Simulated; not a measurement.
```
Ba Ti O
1.0
     4.04025   -3.99705    3.98710
    -4.04608    3.99976    3.99535
    -4.05148   -4.01100   -3.98972
Ba Ti O
4 4 11
Direct
  0.50547 0.00537 0.50229
  0.00318 0.50328 0.50167
  0.00258 0.00463 0.99954
  0.50090 0.50301 0.99936
  0.01393 0.99287 0.49293
  0.49929 0.51116 0.49548
  0.50676 0.00310 0.01170
  0.99211 0.51360 0.00660
  0.75447 0.75851 0.50407
  0.24783 0.25344 0.50566
  0.25133 0.74763 0.99549
  0.75801 0.25282 0.99410
  0.75227 0.00701 0.25301
  0.25359 0.49943 0.24699
  0.24617 0.00955 0.74948
  0.75962 0.49676 0.75036
  0.50287 0.75107 0.74760
  0.50281 0.25106 0.24772
  0.00300 0.75344 0.25007
```

Space group P1; a generated structure, not necessarily the stable one; computed without spin polarisation.

Level of theory: DFT r2SCAN, scalar-relativistic, plane waves, PAW.

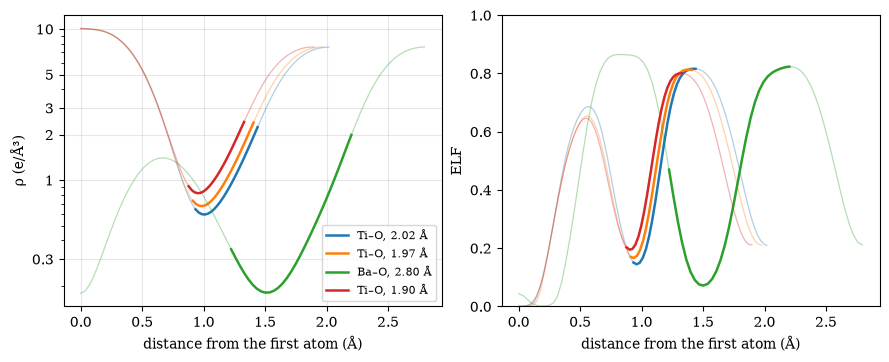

Ba$_{4}$Ti$_{4}$O$_{11}$. Valence electron density and electron localisation function along straight lines between neighbouring atoms. Thin, pale parts lie inside the atomic spheres.

Core electrons are frozen (PAW), and the valence fields are smoothed inside the atomic spheres.

### Compare the contacts.

Ti–O (2.02 Å): the density is about 0.59 e/Å³ at the midpoint; the ELF peaks at about 0.80 in the valence shell of O, 0.6 Å from its nucleus, and is about 0.15 at the midpoint: no shared electron pair shows on this line.
Ti–O (1.97 Å): the density is about 0.67 e/Å³ at the midpoint; the ELF peaks at about 0.80 in the valence shell of O, 0.6 Å from its nucleus, and is about 0.20 at the midpoint; no shared electron pair shows on this line.
Ba–O (2.80 Å): the density is about 0.2 e/Å³ at the midpoint; the ELF is about 0.10 at the midpoint; no shared electron pair shows on this line.
Ti–O (1.90 Å): ρ at the midpoint is about 0.82 e/Å³; the ELF peaks at about 0.80 in the valence shell of O, 0.6 Å from its nucleus, and is about 0.20 at the midpoint; no shared electron pair shows on this line.

Run time: the r2SCAN single point behind this (19 atoms in its input) needed 3.9 min of wall time on 4 threads of Arm Neoverse V2, with a peak memory of 2.8 GiB. The command was `dft run input.yaml --threads 4 --pin off --max-ram 9216MiB --backend cpu --events-out ev --progress --plain --runs-dir out`. The host was shared, so the time is rough. The program was a development build.
